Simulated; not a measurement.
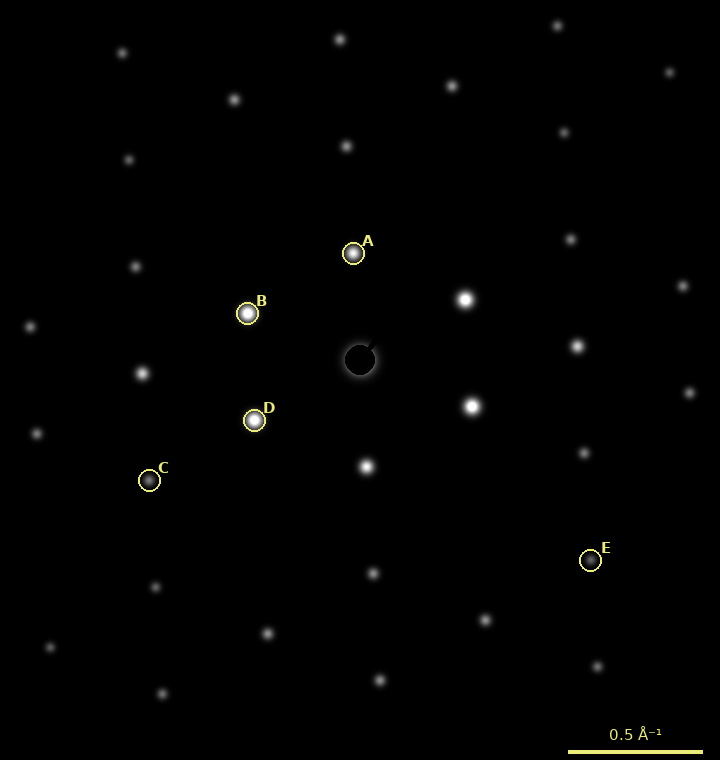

Computed electron diffraction pattern, 300 kV, single scattering only, B = 0.8 Å². The zone axis points towards the electron source and the pattern is seen from the source side.

Al, space group P6_3/mmc (No. 194), a = 2.88 Å, c = 4.65 Å (hexagonal axes). Structure: coordinates from a relaxation at fixed volume with the program, DFT r2SCAN, scalar-relativistic, plane waves, PAW; the starting structure was generated, so it need not be a known form of this composition.

```
Al
1.0
     2.87724    0.00000    0.00000
    -1.43862    2.49176    0.00000
     0.00000    0.00000    4.64713
Al
2
Direct
  0.33333 0.66667 0.75000
  0.66667 0.33333 0.25000
```

Spot A is indexed 0 -1 0 and spot B 1 -1 -1.

> Give hkl for C, D, E.

C = −2A + 2B = 2 0 -2 (d = 1.098 Å). D = −A + B = 1 0 -1 (d = 2.196 Å). E = −A − 2B = -2 3 2 (d = 0.873 Å).

> Which zone axis is this?

The cross product of A and B is parallel to [101]; every spot obeys hu + kv + lw = 0.

The r2SCAN fixed-volume relaxation behind this (2 atoms in its input) took 6.4 s of wall time on 2 threads (processor not recorded). The program was a development build.
